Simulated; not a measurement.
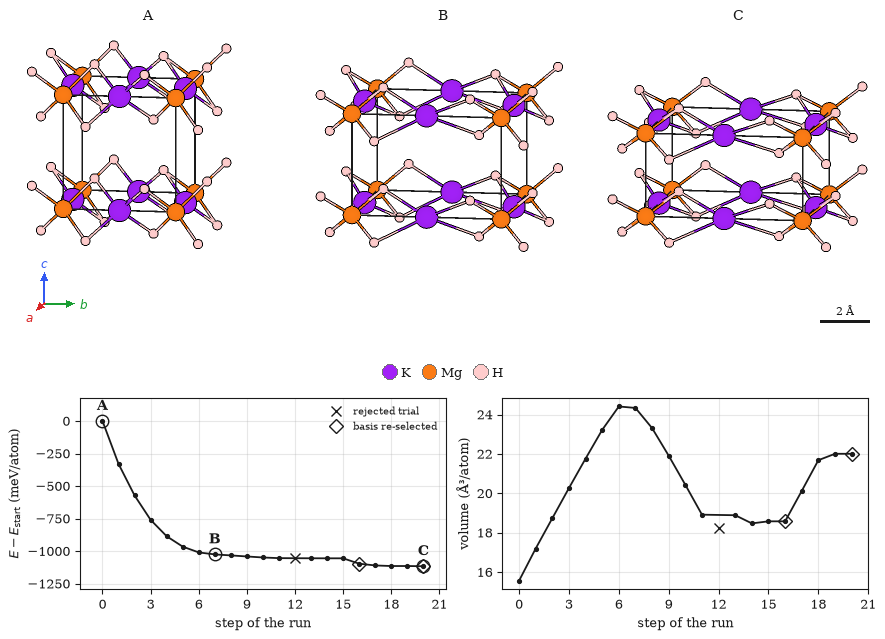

Frames of a relaxation of solid K2MgH4 (built on the Cu2WS4-111 type type), marked on the history of the run. The picture is a ball-and-stick view of the cell of the calculation, seen from a free direction.

Computed with DFT, PBEsol, plane waves, PAW. (plane-wave cutoff 420 eV; k-point mesh 4 × 4 × 4; occupations fermi dirac; smearing width 0.03 eV; no spin polarisation; cell and atoms relaxed; force threshold 0.01 eV/Å; at most 120 steps)

Q: Describe the path.

A: The largest moves relative to the cell, 0.55 Å, are those of H atoms. K and Mg stay in place. Cell: a = b 4.755 → 6.626 Å (+39.4 %), c 4.817 → 3.508 Å (−27.2 %). Volume +41.4 %. Near-neighbour distances that change, for instance: K–K 3.362 → 4.686 Å, K–K 4.817 → 3.508 Å, K–Mg 2.378 → 3.313 Å, H–K 2.029 → 2.588 Å. Among the angles between lasting bonds that change: H–K–H 104.3° → 70.0°, H–K–H 112.1° → 140.1°, K–H–Mg 73.1° → 93.8°. The space group stays P-42m (No. 111). After 17 accepted moves (20 points after the start) the energy has fallen by 1116 meV per atom. The largest force component goes from 0.84 to 0.0021 eV/Å. The pressure goes from 21.50 to 0.01 GPa. The line search rejected the trial step at point 12 of the run, counted from 0. The SCF was repeated twice at an unchanged geometry on a basis and grid sized afresh for the cell, which shifted the energy by 41.5 meV per atom at most. Energy changes below include the shifts from bases selected anew. From step 0 to 7: H atoms move most (0.53 Å), volume +56.4 %, energy −1025 meV per atom. From step 7 to 20: H atoms move most (0.11 Å), volume −9.6 %, energy −90.7 meV per atom.

Limits of the set-up: without a dispersion correction the spacing of layers or molecules that only dispersion holds together is unreliable.

Cost: the PBEsol relaxation behind this (7 atoms in its input) took 24 s of wall time on 4 threads of Arm Neoverse V1, with a peak memory of 0.4 GiB. Launch command: `dft run input.yaml --threads 4 --pin off --max-ram 4608MiB --backend cpu --events-out ev --progress --plain --runs-dir out`. The host was shared with other jobs. The program was a development build.
